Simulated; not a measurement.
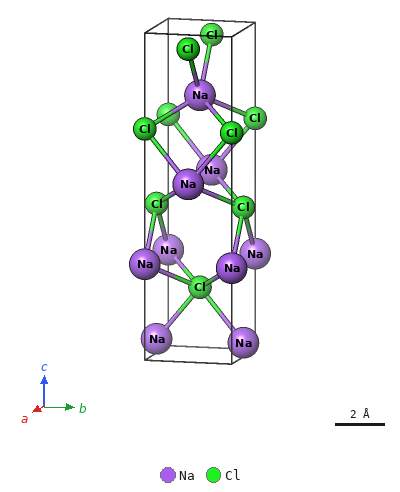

**Figure 1.** The starting structure (ball-and-stick view of the cell 2 times as large as that of the calculation, set on its symmetry axes, seen slightly off an axis).

NaCl: geometry relaxation

- system: NaCl (I4₁md, 4 atoms in the cell)
- method: DFT PBE, scalar-relativistic, plane waves, PAW, no spin polarisation

The structure was made by a generator, so it may or may not be a known phase.

Log:
```
basis.fft_grid_basis auto: the FFT boxes are laid along the combinations [[1, 0, 1], [0, 1, 1], [0, 0, 1]] of the cell's own vectors, 3.702, 3.702 and 7.310 Å long. The dense box has 25×25×50 points. Along the cell's own vectors, as sized, it would have 50×50×50, 4.00 times as many. Of the 8 symmetry operations that the crystal satisfies within crystal.symmetry.tolerance (time reversal apart; of a slab, those that keep its plane) the dense box along the cell's own vectors carries 8, and the one as laid loses 6 of those. basis.fft_grid_basis: typed keeps the cell's own vectors: state it where this run's energies or levels are differenced outside the engine with another run's, or held beside a run that keeps those vectors.
Engine: dft, aarch64-unknown-linux-gnu
Pseudopotentials: kind: paw
Pseudopotential: Na, paw, valence charge 9, recommended cutoff 420 eV (normal), Na.paw
Pseudopotential: Cl, paw, valence charge 7, recommended cutoff 420 eV (normal), Cl.paw
Functional definition: PBE
  parameter kappa = 0.804
  parameter beta = 0.06672455060314922
  exchange = pbe_x(kappa = kappa, mu = beta*pi^2/3)
  correlation = pbe_c(beta = beta)
Crystal: 4 atoms, lattice volume = 93.529 Å³
Basis set: ecut = 420 eV, 1835 PW (Γ), FFT grids on a1+a3, a2+a3, a3, exchange–correlation on 50×50×100 points (8 copies of the dense FFT grid, shifted against one another)
Bands: 20, of which v1, the nominal top of the filled ones, is band 16 counted from 1 (15 counted from 0)
Symmetry: 8 space group operations
Space group: I41md (ITA 109), of the structure as read, at distance tolerance 4.5e-5 Å
k-points: 102 of 1000 (time reversal used)
Non-local potential: Na, projectors of the file, l = 0: 3, l = 1: 2, l = 2: 1
Non-local potential: Cl, projectors of the file, l = 0: 2, l = 1: 2, l = 2: 2
PAW form: soft (Blöchl's): semilocal exchange-correlation on the pseudo side does not see the compensation charge
PAW one-centre angular grid: Na, 110 points (default); XC on 64 Gauss nodes
PAW one-centre angular grid: Cl, 110 points (default); XC on 64 Gauss nodes
Initial density: superposition of atomic densities (neutral atoms: chi_scale 0, normalization atom), corrected by the library's trained network
Initial wavefunctions: pseudopotential atomic-orbital guess
Functional: x = pbe(κ = 0.804, μ = 0.2195149727645171), c = pbe(β = 0.06672455060314922)
SCF iter   1: F=—  HF=-5138.785479 eV  |F-HF|=—  |Δ(HF+E_count)|=         —  Δρ=7.05e-4  dr2=4.97e-4  ethr=1.77e-3  ⟨swp⟩=6.1  Hψ=9079  notcnv=0
preconditioner: auto → Resta (q_TF=auto, 2.282 Å⁻¹)  ε∞=2.7  [insulator: Δε(μ)=4.419 eV  Ē_g=11.800 eV  σ=0.020 eV  W_gap=1.00  n_scr=20 (ndim 8)  ℏωp=15.4 eV  f_vac=0.088  D(μ)=0.00/eV (n_scr^D=0)  ε∞_Penn≈2.7]
SCF iter   2: F=—  HF=-5138.784116 eV  |F-HF|=—  |Δ(HF+E_count)|=   1.36e-3  Δρ=5.41e-4  dr2=3.01e-4  ethr=1.55e-6  ⟨swp⟩=2.5  Hψ=4934  notcnv=0
SCF iter   3: F=—  HF=-5138.784087 eV  |F-HF|=—  |Δ(HF+E_count)|=   2.88e-5  Δρ=3.26e-4  dr2=1.05e-4  ethr=9.40e-7  ⟨swp⟩=1.2  Hψ=2205  notcnv=0
SCF iter   4: F=—  HF=-5138.784119 eV  |F-HF|=—  |Δ(HF+E_count)|=   3.24e-5  Δρ=1.11e-4  dr2=1.06e-5  ethr=3.27e-7  ⟨swp⟩=2.0  Hψ=2895  notcnv=0
SCF iter   5: F=—  HF=-5138.784154 eV  |F-HF|=—  |Δ(HF+E_count)|=   3.50e-5  Δρ=1.34e-4  dr2=2.22e-5  ethr=3.30e-8  ⟨swp⟩=2.1  Hψ=3134  notcnv=0
SCF iter   6: F=—  HF=-5138.784149 eV  |F-HF|=—  |Δ(HF+E_count)|=   5.54e-6  Δρ=7.04e-5  dr2=6.33e-6  ethr=3.30e-8  ⟨swp⟩=2.0  Hψ=2647  notcnv=0
SCF iter   7: F=-5138.784147 eV  HF=-5138.784147 eV  |F-HF|=3.11e-9  |Δ(HF+E_count)|=   1.96e-6  Δρ=4.14e-6  dr2=3.35e-8  ethr=3.13e-10  ⟨swp⟩=3.0  Hψ=8514  notcnv=0
SCF 1 converged in 7 iterations: F = -5138.784147 eV  dr2 = 3.35e-8
  greatest PAW one-centre occupation: 0.999 electrons in one spin orbital (limit 2), on the Na atom at site 1 (counted from 0), in its partial waves of l = 0
relax step   1: F+E_penalty+E_count = -5138.78414688 eV  Δ(F+E_penalty+E_count) = +0.000e0 eV  max|allowed force component| = 1.010e-3 eV/Å  Δτ_max = 0.0000 Å  P = +0.001 GPa  Ω = 93.529 Å³  (7 SCF iters, dr2 threshold 1.00e-7 eV, accepted)
Initial density: handed on by an earlier stage of this run
Initial wavefunctions: pseudopotential atomic-orbital guess (no wavefunctions were taken with the density)
iter 1 solved again at ethr=1.58e-6 eV; its pass at ethr=3.10e-3 eV (dr2=5.07e-4 eV) is discarded
SCF iter   1: F=—  HF=-5138.784148 eV  |F-HF|=—  |Δ(HF+E_count)|=         —  Δρ=5.95e-6  dr2=6.14e-8  ethr=1.58e-6  ⟨swp⟩=2.3  Hψ=13757  notcnv=0
eigensolver tolerance schedule: the retry pair's looser diagonalisation over-reported the residual by 8245.11 of it (diagonalisation noise at an unbounded share of the residual, at the tolerance the schedule requests for it); recorded, not acted on — ethr = c·dr2/N_el stays at c = 1.0e-1
preconditioner: auto → Resta (q_TF=auto, 2.282 Å⁻¹)  ε∞=2.7  [insulator: Δε(μ)=4.434 eV  Ē_g=11.813 eV  σ=0.020 eV  W_gap=1.00  n_scr=20 (ndim 8)  ℏωp=15.4 eV  f_vac=0.088  D(μ)=0.00/eV (n_scr^D=0)  ε∞_Penn≈2.7]
SCF iter   2: F=—  HF=-5138.784147 eV  |F-HF|=—  |Δ(HF+E_count)|=   1.38e-6  Δρ=2.50e-6  dr2=5.40e-9  ethr=1.92e-10  ⟨swp⟩=3.0  Hψ=4257  notcnv=0
SCF iter   3: F=—  HF=-5138.784147 eV  |F-HF|=—  |Δ(HF+E_count)|=   5.58e-9  Δρ=1.27e-6  dr2=2.11e-9  ethr=1.69e-11  ⟨swp⟩=2.9  Hψ=3751  notcnv=0
SCF iter   4: F=—  HF=-5138.784147 eV  |F-HF|=—  |Δ(HF+E_count)|=   5.13e-9  Δρ=3.44e-7  dr2=1.67e-10  ethr=6.59e-12  ⟨swp⟩=2.0  Hψ=2705  notcnv=0
SCF iter   5: F=-5138.784147 eV  HF=-5138.784147 eV  |F-HF|=2.09e-11  |Δ(HF+E_count)|=  4.43e-10  Δρ=1.69e-7  dr2=1.52e-11  ethr=1.00e-12  ⟨swp⟩=4.0  Hψ=7086  notcnv=0
SCF 2 converged in 5 iterations: F = -5138.784147 eV  dr2 = 1.52e-11
relax step   2: F+E_penalty+E_count = -5138.78414690 eV  Δ(F+E_penalty+E_count) = -1.368e-8 eV  max|allowed force component| = 1.004e-3 eV/Å  Δτ_max = 0.0000 Å  P = +0.001 GPa  Ω = 93.529 Å³  stress off target by 3.66e-3 GPa  SCF on the basis re-selected at this cell (its energy is not comparable with the rows above)  (5 SCF iters)
```

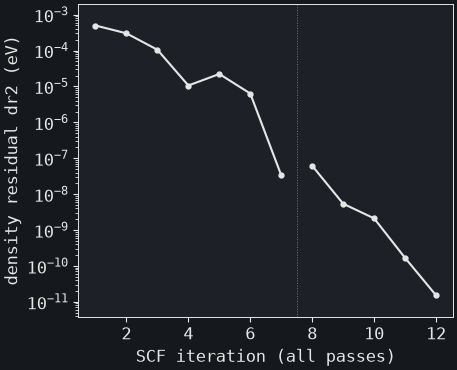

**Figure 2.** Convergence of the self-consistent field: density residual dr2 against the SCF iteration. The dotted lines part the SCF passes of the relaxation: geometry steps, rejected trials and re-solves on a re-selected basis. The passes take 7 and 5 iterations.

```
basis re-selected at this cell: Δ(F+E_penalty+E_count) = -1.368e-8 eV, ΔP = +0.000 GPa vs the last step (what re-selecting the basis moved, of the pressure what is left beyond the Pulay correction that the steps carried, after the strain that the cell walked since its last selection, with what the two solves' SCF thresholds leave and, on support functions, any second-order correction that the steps lacked; it is no measure of the basis error at this ecutwfc). This SCF's stress stands 3.66e-3 GPa from its target on what of the cell is left free (relax.cell.stress_tol is 5.00e-2 GPa) and its largest allowed force component is 1.00e-3 eV/Å (relax.f_tol is 1.00e-2 eV/Å): within both
SCF converged after 5 iterations
Free energy (F): -5138.784147 eV
Harris-Foulkes:  -5138.784147 eV  (|F-HF|=2.09e-11)
Internal energy: -5138.784147 eV  (E = F + TS)
E sigma→0 (E₀):  -5138.784147 eV
Fermi energy:    3.395758 eV
--- Per-component energies (eV) ---
  E_band       = -479.130808
  E_kinetic    = 565.476532
  E_local      = -3107.744530  (includes V_loc(G=0)·N_el)
  E_nonlocal   = 286.998987
  E_hartree    = 1098.058580
  E_xc         = -293.898198
  E_vxc        = -346.394874  (∫ρ·V_xc dr)
  E_paw        = -1845.041867  (= ΣΔE_a)
  E_vpaw       = -73.584176  (= ΣTr[D̂ρ^β])
  E_aug_tail   = 0.000088  (compensation charges beyond the density's cutoff)
  E_ewald      = -1842.633739
  E_smearing   = -0.000000  (= −TS)
  E_closure    = 0.000000  (closes the sum)
  Σ components = -5138.784147   (vs F -5138.784147, Δ=0.00e0)
--- Forces (eV/Å), atoms counted from 1 ---
  atom   1  Na     0.00000000    -0.00000000    -0.00100424
  atom   2  Na     0.00000000     0.00000000    -0.00100424
  atom   3  Cl    -0.00000000     0.00000000     0.00100383
  atom   4  Cl     0.00000000    -0.00000000     0.00100383
  max |Σ_I F_I| component: 8.22e-7 eV/Å
--- Stress (GPa, compression-positive) ---
       -0.000164       0.000000      -0.000000
        0.000000      -0.000164       0.000000
       -0.000000       0.000000       0.003664
  P = ⅓ Tr σ = 0.0011 GPa (0.011 kbar)
--- Band table (eV; the first three rows and the last of 102) ---
  k-point 0: bands = ["-48.3187", "-48.3179", "-20.2577", "-20.2365", "-20.2365", "-20.2329", "-20.2079", "-20.2079", "-11.6770", "-11.3957", "-0.9402", "0.8551", "0.8551", "0.9242", "0.9869", "0.9869", "5.6127", "8.1521", "9.9485", "10.6261"]
  k-point 1: bands = ["-48.3185", "-48.3178", "-20.2561", "-20.2389", "-20.2386", "-20.2328", "-20.2104", "-20.2099", "-11.6300", "-11.3685", "-0.8436", "0.6184", "0.6812", "0.7407", "0.8300", "0.9889", "6.1140", "8.5692", "9.8626", "10.8748"]
  k-point 2: bands = ["-48.3181", "-48.3175", "-20.2521", "-20.2443", "-20.2436", "-20.2332", "-20.2163", "-20.2149", "-11.5084", "-11.2996", "-0.5898", "0.1316", "0.3037", "0.3541", "0.4796", "0.9894", "7.2252", "9.0500", "9.9954", "10.7872"]
  k-point 101: bands = ["-48.3183", "-48.3183", "-20.2454", "-20.2454", "-20.2366", "-20.2366", "-20.2078", "-20.2078", "-11.5401", "-11.5401", "-0.1379", "-0.1379", "0.7877", "0.7877", "1.0613", "1.0613", "6.9591", "6.9591", "10.1567", "10.1567"]
--- Relaxed structure (1 steps of the walk, 1 accepted, 1 SCFs on fresh bases) ---
  F+E_penalty+E_count = -5138.78414690 eV   max|allowed force component| = 1.004e-3 eV/Å   (the final SCF, on the basis selected at the relaxed cell)
  cell:  # Å, volume = 93.5286 Å³
    - [-1.8508259723, 1.8508259723, 6.8257970965]
    - [1.8508259723, -1.8508259723, 6.8257970965]
    - [1.8508259723, 1.8508259723, -6.8257970965]
  atoms:
    - { symbol: Na, position: [0.2933033381, 0.2933033381, 0.0] }
    - { symbol: Na, position: [0.04330333810000002, 0.5433033381, 0.5] }
    - { symbol: Cl, position: [0.7066966619, 0.7066966619, 0.0] }
    - { symbol: Cl, position: [0.45669666189999997, 0.9566966618999999, 0.5] }
```

Trajectory as extended XYZ (Å, eV, eV/Å), 2 frames, from step=1 to step=2:
```
4
Lattice="-1.8508 1.8508 6.8258 1.8508 -1.8508 6.8258 1.8508 1.8508 -6.8258" Properties=species:S:1:pos:R:3:forces:R:3 step=1 energy=-5138.78415 pressure_GPa=0.00
Na    0.0000    0.0000    4.0041    0.0000   0.0000  -0.0010
Na    1.8508    0.0000    0.5912    0.0000   0.0000  -0.0010
Cl    0.0000    0.0000    9.6475    0.0000   0.0000   0.0010
Cl    1.8508    0.0000    6.2346    0.0000   0.0000   0.0010
4
Lattice="-1.8508 1.8508 6.8258 1.8508 -1.8508 6.8258 1.8508 1.8508 -6.8258" Properties=species:S:1:pos:R:3:forces:R:3 step=2 energy=-5138.78415 pressure_GPa=0.00
Na    0.0000    0.0000    4.0041    0.0000   0.0000  -0.0010
Na    1.8508    0.0000    0.5912    0.0000   0.0000  -0.0010
Cl    0.0000    0.0000    9.6475    0.0000   0.0000   0.0010
Cl    1.8508    0.0000    6.2346    0.0000   0.0000   0.0010
```

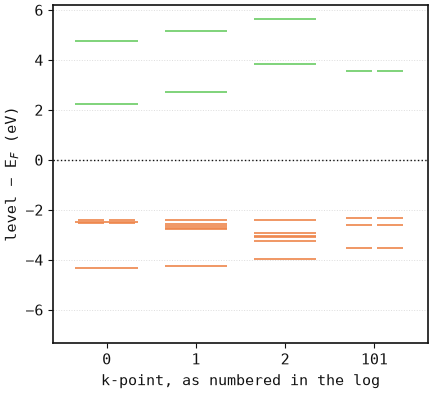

**Figure 3.** Kohn–Sham levels near the Fermi level (dotted) at the few k-points that the log prints; levels within 0.02 eV of each other stand side by side. Among these points the highest filled and lowest empty levels are 4.55 eV apart; the gap on the full mesh, 4.43 eV, has an edge at a point that isn't printed.

This output came from the following input.

Input file:
```yaml
crystal:
  lattice:
    - [-1.8508259723, 1.8508259723, 6.8257970965]
    - [1.8508259723, -1.8508259723, 6.8257970965]
    - [1.8508259723, 1.8508259723, -6.8257970965]
  atoms:
    - { symbol: Na, position: [0.2933033381, 0.2933033381, 0.0] }
    - { symbol: Na, position: [0.0433033381, 0.5433033381, 0.5] }
    - { symbol: Cl, position: [0.7066966619, 0.7066966619, 0.0] }
    - { symbol: Cl, position: [0.4566966619, 0.9566966619, 0.5] }
basis:
  ecutwfc: 420
kpoints:
  mp_grid: { grid: [10, 10, 10] }
hamiltonian:
  xc: pbe
scf:
  occupations: { method: gaussian, width: 0.02 }
output:
  forces: true
  stress: true
  eigenvalues: true
relax:
  adjacent_minimum: "off"
  f_tol: 0.01
  max_steps: 80
  cell: { stress_tol: 0.05 }
```

Launched with:
```bash
dft run input.yaml --threads 1 --pin off --max-ram 2560MiB --backend cpu --events-out ev --progress --plain --runs-dir out
```

Key numbers:

```tsv
quantity	value
outcome	converged
space group (tolerance 0.01 Å)	I4₁md (109)
electrons treated	32
free energy	−5138.7841 eV
Fermi energy	3.396 eV
gap on the k-point mesh	4.43 eV
pressure	0.00 GPa
final volume	93.53 Å³
largest force (length of the vector) at the end	0.001 eV/Å
final cell	a = 7.310 Å, b = 7.310 Å, c = 7.310 Å, α = 150.67°, β = 150.67°, γ = 41.96°
hardware	1 thread of Arm Neoverse V2, 24 GiB of memory available, shared host
wall time	26 s
peak memory	0.47 GiB
```
